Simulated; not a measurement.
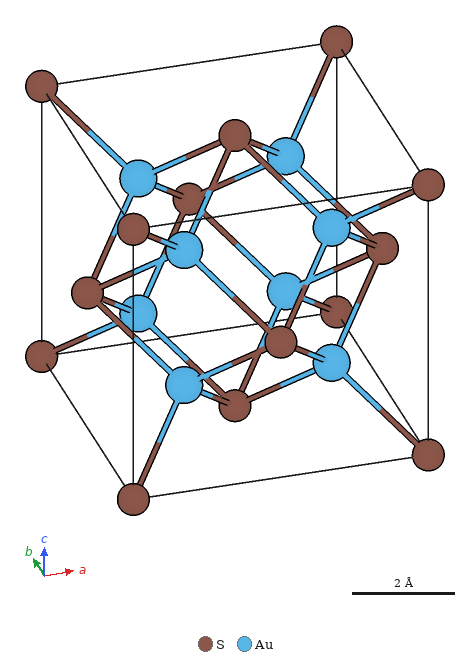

Lattice vibrations of solid Au2S (a generated structure) at a fixed volume, space group Fm-3m (No. 225), at the zone centre. A ball-and-stick model of the conventional cell (4 times the calculation's cell), seen from a free direction. Lengths and directions refer to the drawn axes.

Level of theory: DFT PBEsol, scalar-relativistic, plane waves, PAW. (plane-wave cutoff 420 eV; k-point mesh 12 × 12 × 12; occupations fermi dirac; smearing width 0.15 eV; no spin polarisation)

The frequencies depend somewhat on the k-mesh and the smearing.

List the optical modes.

The calculation's cell holds 3 atoms, so there are 6 optical modes, in 2 levels. The optical modes span T₁u + T₂g. One level is unstable (imaginary frequency).

| level | symmetry | frequency (cm⁻¹) | activity |
| --- | --- | --- | --- |
| 1 | T₁u | 183i | infrared-active |
| 2 | T₂g | 46 | Raman-active |

The crystal is a metal, so free carriers screen the infrared response.

The displacement patterns (one member of each degenerate set):

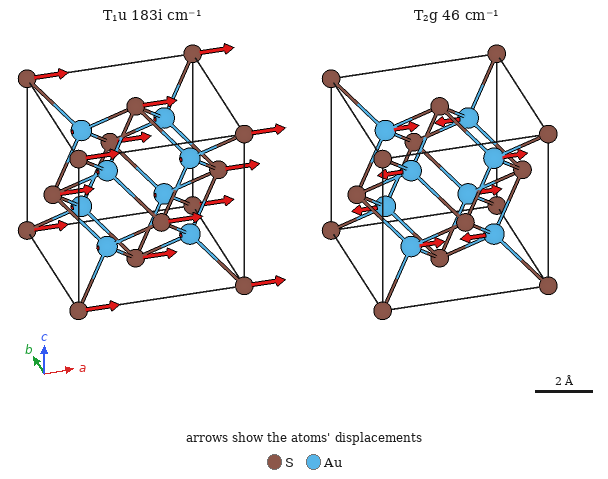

Run time: the PBEsol phonon run behind this took 2.1 min (wall time) on one thread (processor not recorded). The command was `dft run input.yaml --threads 1 --pin off --max-ram 1228MiB --backend cpu --events-out ev --progress --plain --runs-dir out`. The program was a development build.
